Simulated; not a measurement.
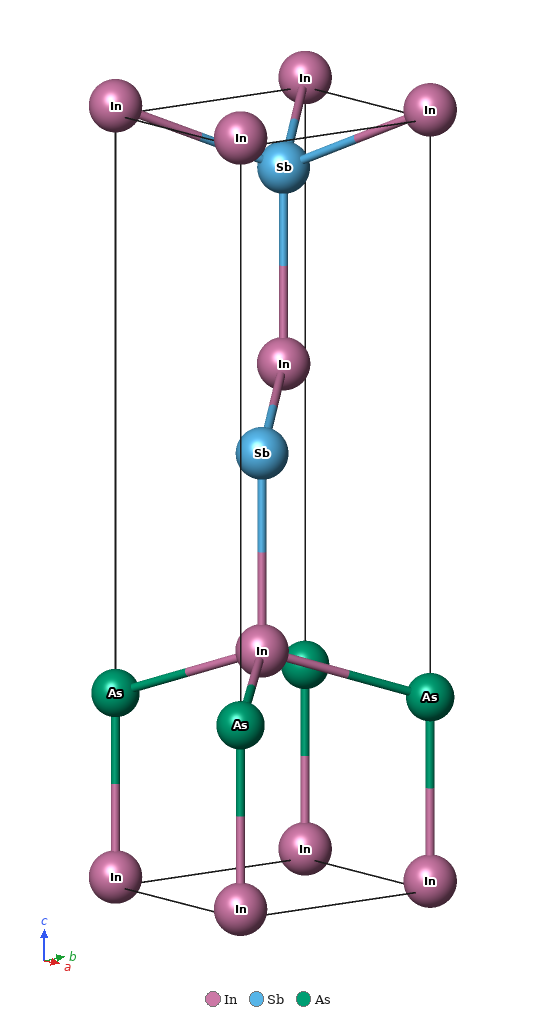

Ball-and-stick drawing of the structure, looking slightly off an axis. Lines trace the edges of the conventional unit cell. Cell: a = 4.59 Å, b = 4.59 Å, c = 11.24 Å, α = 90.00°, β = 90.00°, γ = 120.00°.

Origin of the cell: a structure type filled with these elements by a generator (whether the compound takes this form wasn't checked). Earlier steps of the study, as a rule a relaxation of our own, may have changed the cell and positions, so they can lie some per cent off the listed ones. An electronic-structure calculation with the program was run on it.

**Explain the picture.**

Chemical formula In$_{3}$Sb$_{2}$As. The symmetry is that of P3m1 (No. 156), on a primitive hexagonal lattice. There are 6 atoms in the cell: 3 In, 2 Sb, 1 As. Sb bonds to four In in a tetrahedral arrangement at about 2.8 Å. Each As atom has four In in a tetrahedral arrangement at about 2.7 to 2.8 Å around it. In takes three kinds of site: 1a with three Sb and one As in a tetrahedral arrangement (about 2.8 Å to Sb, 2.7 Å to As); 1b with four Sb in a tetrahedral arrangement at about 2.8 Å; 1c with three As and one Sb in a tetrahedral arrangement (about 2.8 Å to As, 2.9 Å to Sb). The bonds build a three-dimensional framework.

All computed values are from DFT PBEsol, scalar-relativistic, plane waves, PAW. Settings: a 420 eV plane-wave basis, a 12×12×4 mesh of k-points, Gaussian smearing of 0.1 eV, no spin polarisation.

**How large a gap does the method give, if there is one?**

No gap: in this calculation bands cross the Fermi level.

**Predict the Bader charges.**

In +0.42 to +0.63 e; Sb -0.43 e; As -0.67 e.

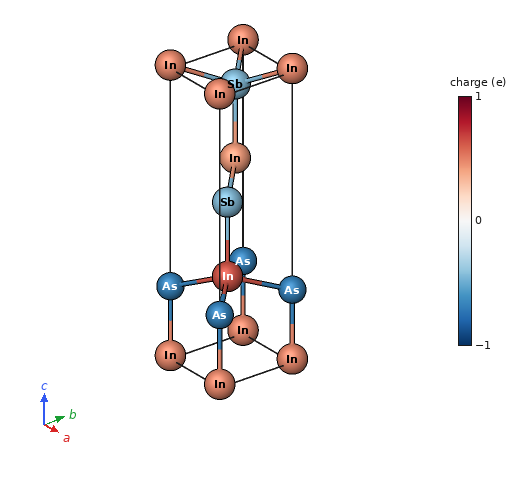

The atoms coloured by those charges. The run's cell of 6 atoms is drawn.

**Do the forces and the stress vanish for this geometry?**

No. The largest force is 0.03 eV/Å, on As. The pressure is -2.1 GPa, so the cell would contract.

Time and hardware: the PBEsol single point behind this (6 atoms in its input) took 6.9 min of wall time on one thread of Arm Neoverse V1, with a peak memory of 1.2 GiB. The command was `dft run input.yaml --threads 1 --pin off --max-ram 2560MiB --backend cpu --events-out ev --progress --plain --runs-dir out`. The host was shared, so the time is rough. The program was a development build.
